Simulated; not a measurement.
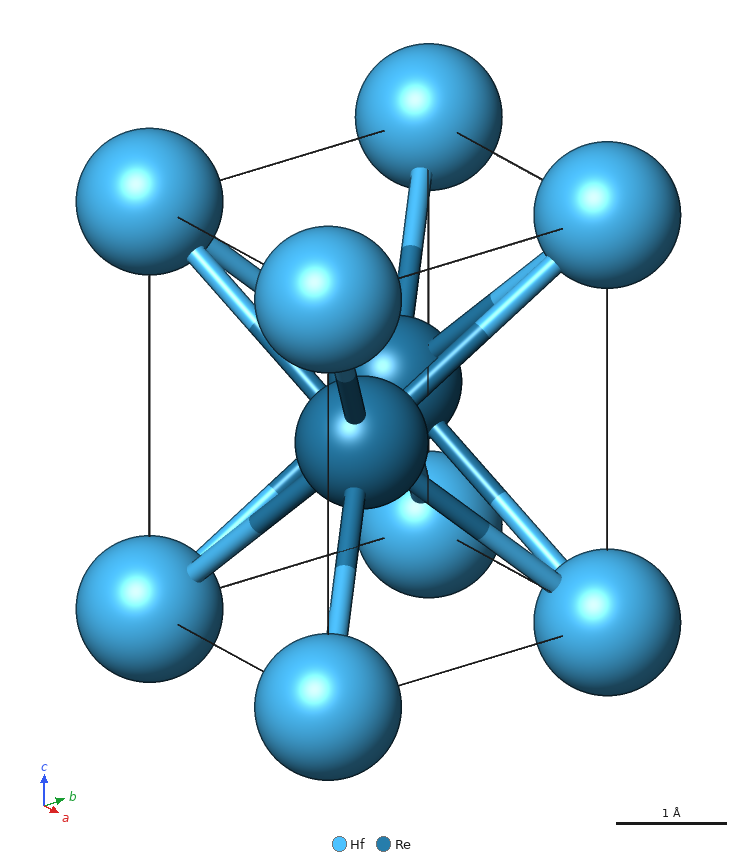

View slightly off an axis, drawn as a ball-and-stick model. The edges of the conventional unit cell are marked. Cell: a = 4.21 Å, b = 4.21 Å, c = 3.82 Å, α = 90.00°, β = 90.00°, γ = 120.00°.

Provenance: a structure type filled with these elements by a generator (whether the compound takes this form wasn't checked). Earlier steps of the study, as a rule a relaxation of our own, may have changed the cell and positions, so they can lie some per cent off the listed ones. It was run through an electronic-structure code as a DFT input.

> Characterise what is shown.

The stoichiometry is HfRe$_{2}$. Space group: P6/mmm (No. 191). Lattice: primitive hexagonal. In terms of structure types, this is AlB₂ type. Cell content 1 Hf, 2 Re; Z = 1. Every Hf atom has twelve Re at about 3.1 Å as neighbours. Every Re atom has six Hf and three Re (about 3.1 Å to Hf, 2.4 Å to Re) as neighbours. Some metal-metal contacts may not be counted. The bonds build a three-dimensional framework.

Run with DFT PBE, scalar-relativistic, plane waves, PAW and these settings: a 420 eV plane-wave basis, a 12×12×12 k-point grid, Gaussian smearing of 0.1 eV, no spin polarisation.

> Does it come out as a metal, or with a gap?

No gap: in this calculation bands cross the Fermi level.

> Predict the Bader charges.

Hf +1.57 e; Re -0.79 e.

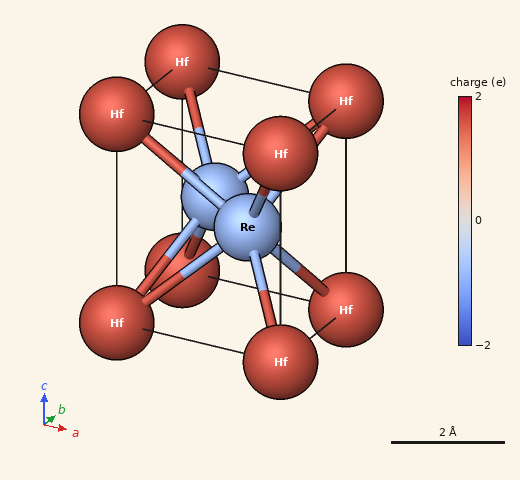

The atoms coloured by those charges. The run's cell of 3 atoms is drawn.

> Is this an equilibrium geometry for the method given?

Yes. All forces vanish to within 0.01 eV/Å. The pressure is 0.0 GPa, close to zero.

The PBE single point behind this (3 atoms in its input) took 31 s (wall time) on one thread of Intel Xeon 6975P-C (Granite Rapids), with a peak memory of 0.58 GiB. Command: `dft run input.yaml --threads 1 --pin off --max-ram 2560MiB --backend cpu --events-out ev --progress --plain --runs-dir out`. The host was shared with other jobs. The program was a development build.
